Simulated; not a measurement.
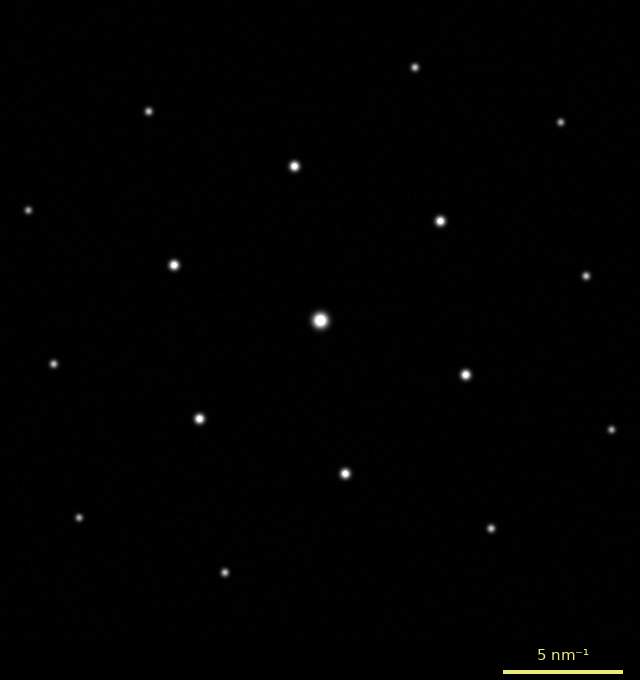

The pattern is a kinematic simulation for 200 kV electrons (no multiple scattering; isotropic B = 0.5 Å²).

It belongs to Ge, space group Fm-3m (No. 225), a = 4.304 Å. Structure: the geometry relaxed with DFT, revPBE, plane waves (420 eV) with PAW, scalar-relativistic; the starting structure was generated, so it need not be a known form of this composition.

Question: Measure the pattern against the scale bar and name the zone.

Answer: The spots form a hexagonal net with both shortest vectors at d = 1.52 Å, 60.0° apart. They index as -2 2 0 and -2 0 2, so the zone axis is [111] (or an equivalent direction of <111>).

Question: Which reflections of this zone are missing, and why?

Answer: The lattice centring (F) removes all reflections that break h + k = 2n, h + l = 2n.

Timing: the revPBE relaxation behind this took 2.8 s (wall time) on 2 threads of Intel Xeon Platinum 8488C (Sapphire Rapids). The host was shared, and the program was a development build.
